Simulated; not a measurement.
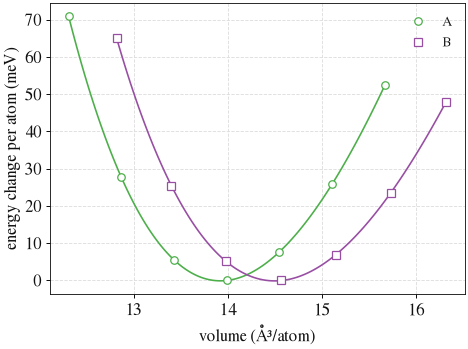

The figure compares two calculations of the energy against volume, each curve from its own zero. The first is for Si, space group P6_3/mmc (No. 194).

The cell holds 2 atoms.

Method: plane-wave DFT, scalar-relativistic PAW made under PBE with cores redone for the functional, no dispersion; the given relaxed cell is scaled uniformly, energy at zero smearing counts from the unscaled cell, pressure at the given Fermi-Dirac smearing is positive in compression. Level: PBEsol, no spin polarisation.

- wave cutoff: 420 eV
- smearing width: 0.1 eV
- k mesh: 15×15×8

In the second, the level changes from PBEsol to RPBE, each curve being scaled from that level's own relaxed cell.

### Which of A and B is the second calculation, and what did the change do?

B. The equilibrium volume rises from 13.92 to 14.50 Å³/atom (+4.2 %) and the bulk modulus falls from 96.4 to 84.7 GPa (−12 %).

V0 and the bulk modulus come from third-order Birch–Murnaghan fits.

Time and hardware: 14 timed runs behind this (inputs of 2 atoms) took 0.77 to 1.6 s of wall time each (median 1.3 s), on 2 threads of Arm Neoverse V1 (where recorded). Some hosts were shared, so the times are rough. The program was a development build.
